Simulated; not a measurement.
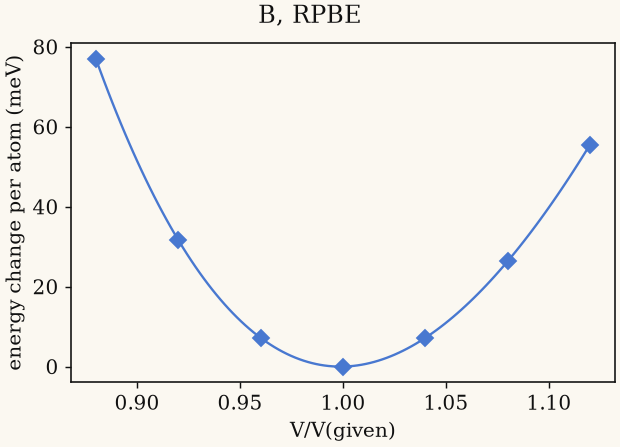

The picture above shows the energy change per atom against V/V(given) for B, space group Fd-3m (No. 227).

The given structure:
```yaml
crystal:
  lattice:
    - [0.00000, 2.03860, 2.03860]
    - [2.03860, 0.00000, 2.03860]
    - [2.03860, 2.03860, 0.00000]
  atoms:
    - { symbol: B, position: [0.12500, 0.12500, 0.12500] }
    - { symbol: B, position: [0.87500, 0.87500, 0.87500] }
```

Calculation: plane-wave DFT, scalar-relativistic PAW made under PBE with cores redone for the functional, no dispersion; the given relaxed cell is scaled uniformly, energy at zero smearing counts from the unscaled cell, pressure at the given Fermi-Dirac smearing is positive in compression. Level: RPBE, no spin polarisation.

| setting | value |
| --- | --- |
| wave cutoff | 420 eV |
| smearing width | 0.1 eV |
| k mesh | 15×15×15 |

V(given) is 8.47 Å³/atom.

From this curve and the settings, what does the calculation give for the pressure at the same points?

The pressure falls from 27.15 GPa at V/V(given) 0.88 to −15.75 GPa at 1.12, and changes sign near 1.00.

```
V/V(given)  pressure (GPa)
      0.88           27.15
      0.92           16.35
      0.96            7.39
      1.00           -0.05
      1.04           -6.26
      1.08          -11.44
      1.12          -15.75
```

Run times: 7 timed runs behind this (RPBE equation of state; inputs of 2 atoms) took 0.58 to 1 s of wall time each (median 0.71 s), on 2 threads of Intel Xeon Platinum 8488C (Sapphire Rapids). The hosts were shared, and the program was a development build.
